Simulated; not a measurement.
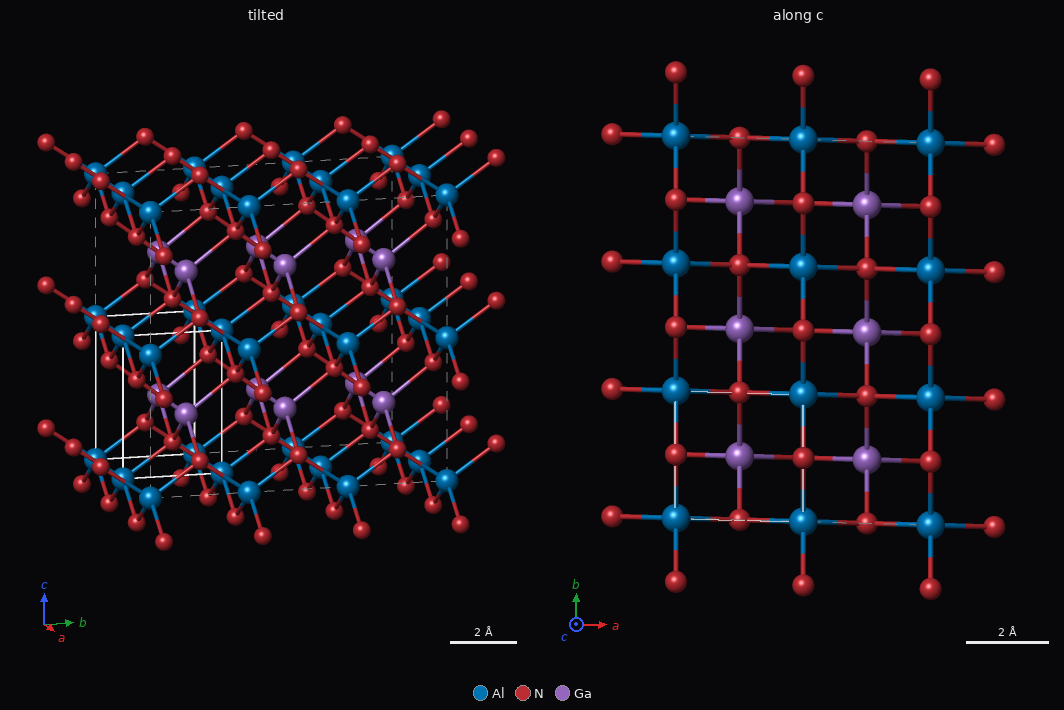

The image is a ball-and-stick drawing of a crystal, viewed slightly off an axis and along the c axis. The structure is repeated 2×3×2 times; solid lines mark one simulation cell. A few atoms beyond the faces are included.

Input used:
```yaml
crystal:
  lattice:
    - [3.1384692123, -0.0434677986, 0.0]
    - [-0.0434677986, 3.1384692123, 0.0]
    - [0.0, 0.0, 4.4227207168]
  atoms:
    - { symbol: Al, position: [0.0, 0.0, 0.0] }
    - { symbol: "N", position: [0.0, 0.5, 0.2390927583] }
    - { symbol: Ga, position: [0.5, 0.5, 0.5] }
    - { symbol: "N", position: [0.5, 0.0, 0.7609072417] }
kpoints:
  mp_grid: { grid: [8, 8, 6] }
  band_path:
    path:
      - [0.0, 0.0, 0.0]
      - [0.0, 0.5, 0.0]
      - [0.5, 0.5, 0.0]
      - [0.0, 0.0, 0.5]
      - [0.0, 0.5, 0.5]
      - [0.5, 0.5, 0.5]
    npoints: 1
hamiltonian:
  xc: pbe
scf:
  occupations: { method: fermi_dirac, width: 0.02 }
  n_extra_bands: 5
output:
  forces: true
  stress: true
  eigenvalues: true
```
Run as:
```sh
dft run input.yaml --threads 4 --pin off --max-ram 3686MiB --backend cpu --events-out ev --progress --plain --runs-dir out
```

Electronic-structure method: DFT, PBE, plane waves, PAW. Parameters: plane waves up to 420 eV, an 8×8×6 mesh of k-points, Fermi-Dirac smearing of 0.02 eV, no spin polarisation.

### Predict the gap.

A semiconductor at this level, with a gap of 2.79 eV, direct.

### Would the cell expand or shrink if it could?

The computed pressure is 5.4 GPa (compressed: it would expand).

Provenance: a structure type filled with these elements by a generator (whether the compound takes this form wasn't checked). The cell was then strained or its atoms displaced on purpose. A calculation with the program used it as input.

At this level of theory the cell isn't at rest (compressed, at 5 GPa), so its distances can differ from those at equilibrium, the more so the softer the solid.

The PBE single point behind this (4 atoms in its input) took 1.6 s on 4 threads (processor not recorded). The program was a development build.
